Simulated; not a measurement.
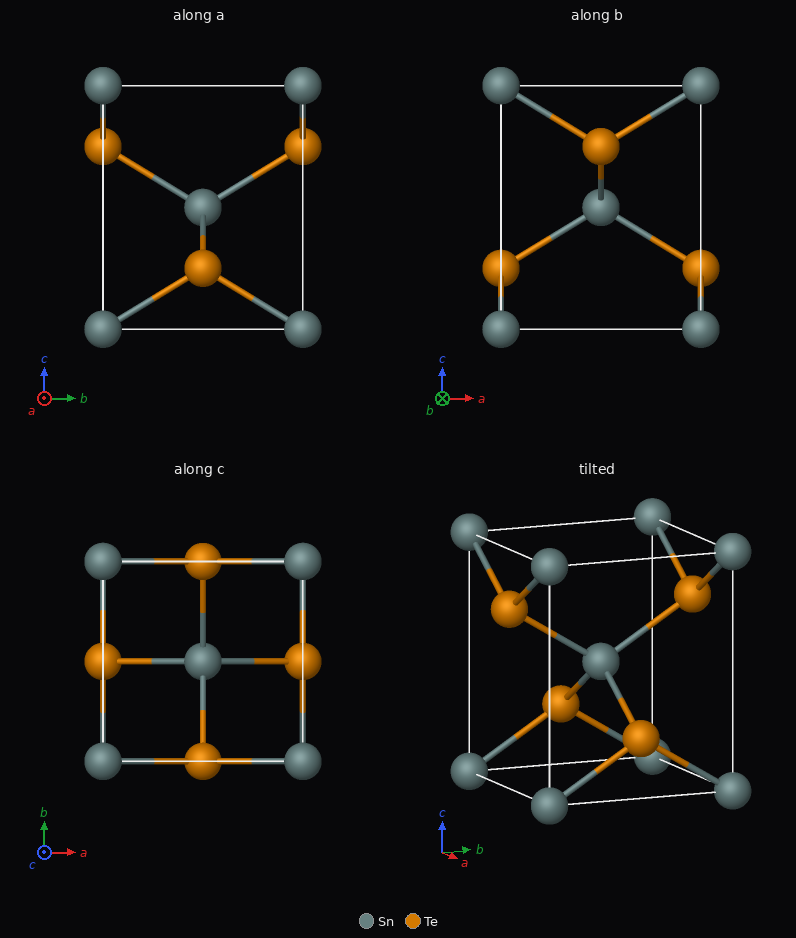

The figure gives a ball-and-stick picture of the atoms, viewed along the a axis, along the b axis, along the c axis and slightly off an axis. Thin lines show the conventional unit cell, with boundary atoms drawn in all their periodic places.

Lattice parameters: a = 5.266 Å, b = 5.266 Å, c = 6.417 Å, α = 90.00°, β = 90.00°, γ = 90.00°.

> Express the structure as a table of Wyckoff sites.

Space group I-4m2 (No. 119).
```
atom  site       x       y       z
  Sn    2a  0.0000  0.0000  0.0000
  Te    2c  0.5000  0.0000  0.7500
```

The starting point was a structure type filled with these elements by a generator (whether the compound takes this form wasn't checked). The cell was then strained or its atoms displaced on purpose. A calculation with the program used it as input.

Run time: the HSE06 single point behind this (2 atoms in its input) needed 27 s of wall time on 4 threads (processor not recorded). The program was a development build.
